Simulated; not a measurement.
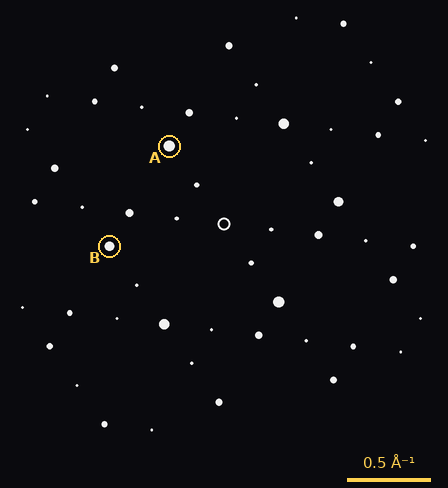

Simulated selected-area electron diffraction pattern (100 kV, kinematic approximation, thin crystal, B = 0.5 Å² for all atoms). Two individuals of a reflection twin are superposed (a geometric construction: whether this twin forms is not tested; the second individual is smaller and so fainter). Crystal: CeSb, space group F-43m (No. 216), a = 6.97 Å, zone axis [210]. Structure: the input geometry of an electronic-structure calculation (not necessarily at equilibrium); the starting structure was generated, so it need not be a known form of this composition.

In the first individual spot A is 0 0 -4 and spot B is -2 4 -2.

Find the twin plane.

(1-2-1). The spot positions of the combined pattern are mirror-symmetric about the row through 2 -4 -2 (d = 1.422 Å), which both individuals share, while a single individual has only symmetry 2mm without that mirror line. Friedel's law adds the mirror line at right angles, so a twin on (1-25) would give the same picture; the more widely spaced plane was used.

Which other reflections coincide?

Off the common row, 0 0 6, 2 -4 4 and their kin fall on spots of the second individual; about 30 % of the first individual's visible spots are shared.

Timing: the PBE+U single point behind this (2 atoms in its input) took 5 s of wall time on 2 threads of Intel Xeon Platinum 8259CL (Skylake/Cascade Lake), with a peak memory of 0.5 GiB. Command: `dft run input.yaml --threads 2 --pin off --max-ram 2662MiB --backend cpu --events-out ev --progress --plain --runs-dir out`. The host was shared, and the program was a development build.
